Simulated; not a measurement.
# CoP: what the fields show

Input file:

```
crystal:
  lattice:
    - [2.73911, 0.0, 0.0]
    - [0.0, 2.73911, 0.0]
    - [0.0, 0.0, 2.96042]
  atoms:
    - { symbol: Co, position: [0.0, 0.0, 0.0], spin: 0.2 }
    - { symbol: P, position: [0.5, 0.5, 0.5] }
hamiltonian:
  xc: pbe
  pseudopotentials: { kind: paw }
magnetization:
  spin_polarized: true
kpoints:
  mp_grid: { grid: [10, 10, 9] }
scf:
  occupations: { method: fermi_dirac, width: 0.05 }
output:
  forces: true
  stress: true
  eigenvalues: true
  write_density: true
  write_potential: true
  elf: true
  volumetric_format: npy
```

Command:

```sh
dft run input.yaml --threads 2 --pin off --max-ram 5632MiB --backend cpu --events-out ev --progress --plain --runs-dir out
```

Below, planes, directions and counts refer to the conventional cell (a = 2.74 Å, b = 2.74 Å, c = 2.96 Å, α = 90.00°, β = 90.00°, γ = 90.00°).

Space group P4/mmm; a generated structure, not necessarily the stable one; spin-polarised.

Level of theory: Kohn-Sham DFT of a periodic cell, PBE, built-in PAW.

In a PAW calculation such maps are meaningful between the atoms, not at the nuclei.

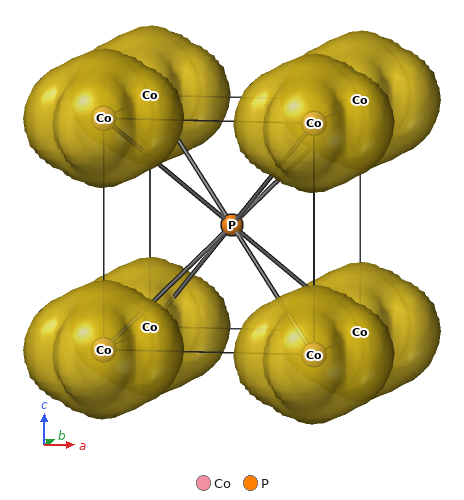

Figure 1. Isosurface of the spin density at +0.015 e/Å³ (yellow), seen slightly off an axis. Sticks mark near contacts.

**Where is the spin, and how is it ordered?**

The largest spin moments sit on Co: +0.4 μB in one cell of 2 atoms: parallel main moments, as the calculation's own cell holds one site of this kind. The cell of the calculation (2 atoms) carries 0.4 μB of net spin moment.

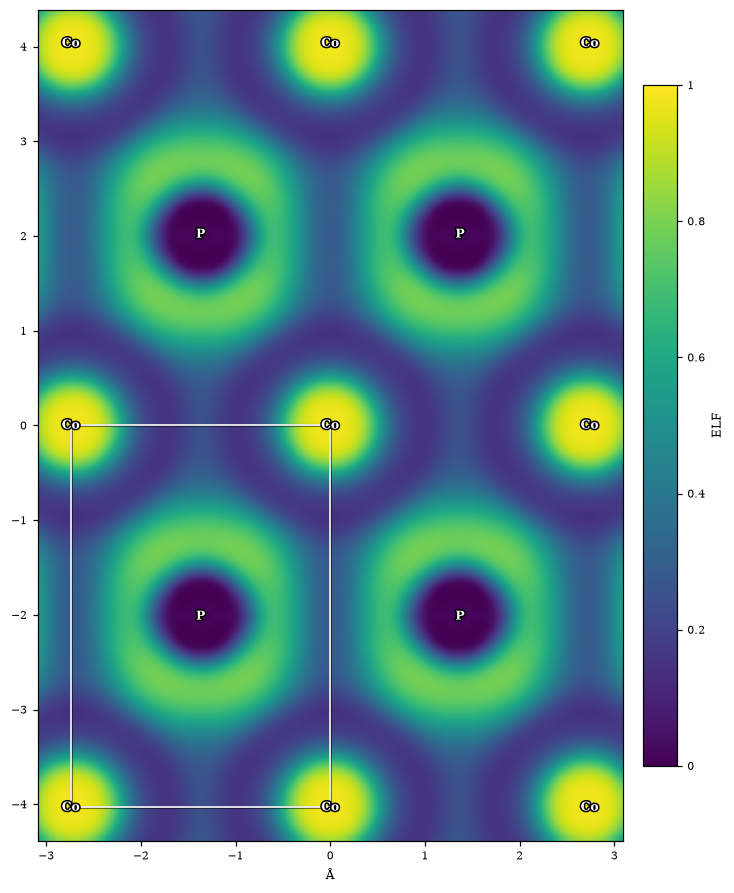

Figure 2. ELF on the (011) plane of the conventional cell.

**Interpret the plot.**

Atoms in the plane: Co and P. Co–P (2.44 Å): the ELF peaks at about 0.80 in the valence shell of P, 0.8 Å from its nucleus, and is about 0.45 at the midpoint. The features right at Co lie inside the PAW spheres, where the map follows smoothed inner orbitals and isn't to be read closely.

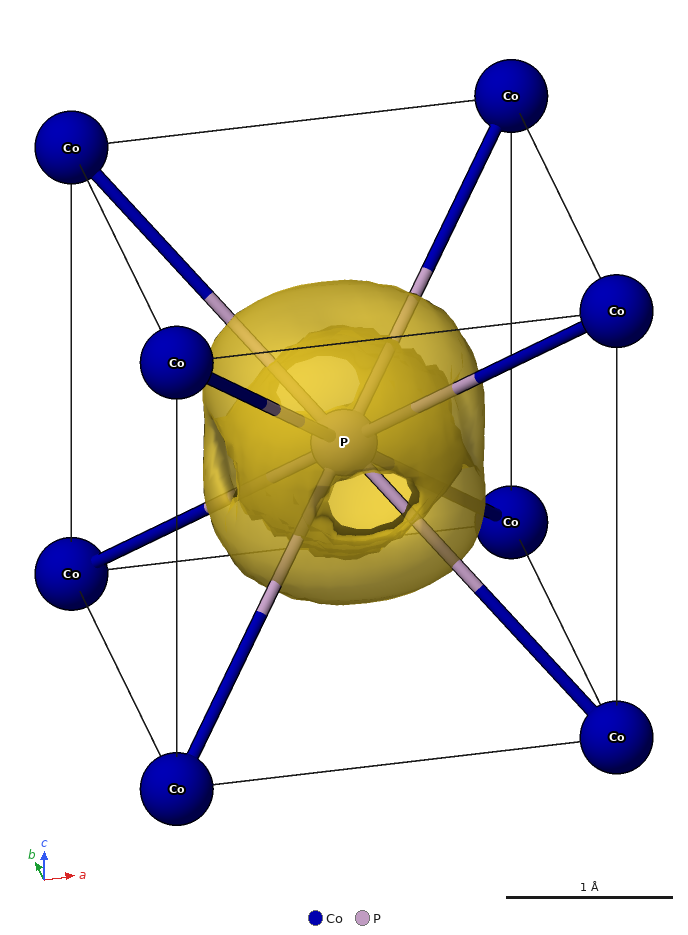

Figure 3. Isosurface of the ELF at 0.7 (yellow), seen at an oblique angle. Only the valence region is drawn (cores and ρ < 0.01 e/Å³ removed). Sticks mark near contacts.

**What do the ELF domains correspond to?**

At this value the surface marks out one region wrapped around P (its valence shell), counted in one cell of 2 atoms. Any copies at cell faces, edges or corners count once.

**Does the calculation make it a metal, or give it a gap?**

It is gapless in this calculation (a metal or semimetal).

Timing: the PBE single point behind this (2 atoms in its input) took 2.8 s (wall time) on 2 threads of Intel Xeon 6975P-C (Granite Rapids), with a peak memory of 0.42 GiB. The host was shared, so the time is rough. The program was a development build.
